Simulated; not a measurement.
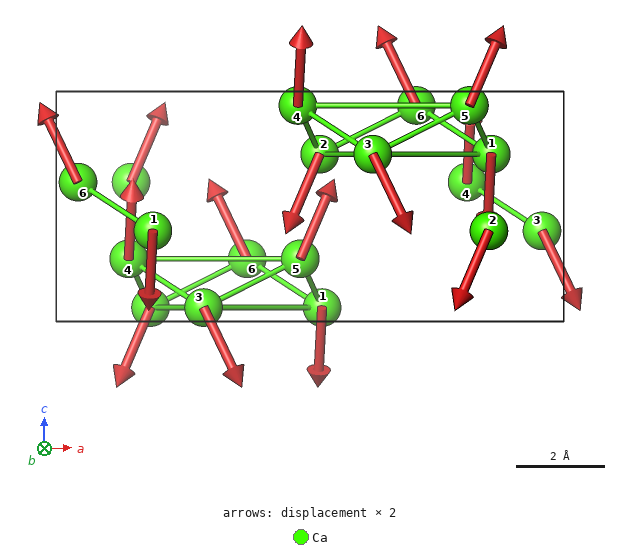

A relaxation of solid Ca (built on the S_148 type) (coarse preliminary run). The starting structure is drawn; red arrows show the displacements (the part carried along by the change of the cell is left out), magnified 2 times.

A ball-and-stick model of the conventional cell (3 times the calculation's cell), seen along the b axis. Lengths and directions refer to the drawn axes.

Case: S type (R-3, No. 148).

The calculation used an electronic-structure code, DFT PBE, scalar-relativistic, plane waves, PAW.

Input file:
```yaml
crystal:
  lattice:
    - [6.6905626926, 3.8627981716, 1.7504216917]
    - [-6.6905626926, 3.8627981716, 1.7504216917]
    - [0.0, -7.7255963431, 1.7504216917]
  atoms:
    - { symbol: Ca, position: [0.5845, 0.351, 0.2465] }
    - { symbol: Ca, position: [0.2465, 0.5845, 0.351] }
    - { symbol: Ca, position: [0.351, 0.2465, 0.5845] }
    - { symbol: Ca, position: [0.4155, 0.649, 0.7535] }
    - { symbol: Ca, position: [0.7535, 0.4155, 0.649] }
    - { symbol: Ca, position: [0.649, 0.7535, 0.4155] }
basis:
  ecutwfc: 420
kpoints:
  mp_grid: { grid: [6, 6, 6] }
hamiltonian:
  xc: pbe
scf:
  occupations: { method: gaussian, width: 0.1 }
  lower_state_search: "off"
output:
  forces: true
  stress: true
  eigenvalues: true
relax:
  adjacent_minimum: "off"
  f_tol: 0.04
  max_steps: 70
  cell: { stress_tol: 0.4 }
```

**What happened in the run?**

After 8 accepted moves (9 points after the start) the energy has fallen by 1510 meV per atom. The largest force component goes from 2.8 to 0.0081 eV/Å. Pressure: 2.90 GPa at the start and 0.10 GPa at the end. The SCF was repeated once at an unchanged geometry on a basis and grid sized afresh for the cell, which shifted the energy by 1.9 meV per atom at most. The largest moves relative to the cell, 1.04 Å, are those of Ca1, Ca2, Ca3, Ca4, Ca5 and Ca6. Ca5 goes along [1 1 3]. The volume changes by −5.7 %, with a = b 13.381 → 11.789 Å (−11.9 %), c 5.251 → 6.379 Å (+21.5 %). Some distances before and after: Ca1–Ca4 5.359 → 3.871 Å, Ca1–Ca5 2.569 → 3.869 Å, Ca1–Ca5 (another image) 4.742 → 3.869 Å, Ca1–Ca2 4.280 → 3.688 Å. New near contacts form: Ca1–Ca4 (5.36 → 3.87 Å), Ca2–Ca5 (5.36 → 3.87 Å), Ca3–Ca6 (5.36 → 3.87 Å). Among the angles between lasting bonds that change: Ca5–Ca1–Ca6 102.6° → 58.7°. The space group (tolerance 0.01 Å) goes from R-3 (No. 148) to R-3c (No. 167).

Run time: the PBE cell relaxation behind this (6 atoms in its input) took 3.8 min of wall time on one thread (processor not recorded). The program was a development build.
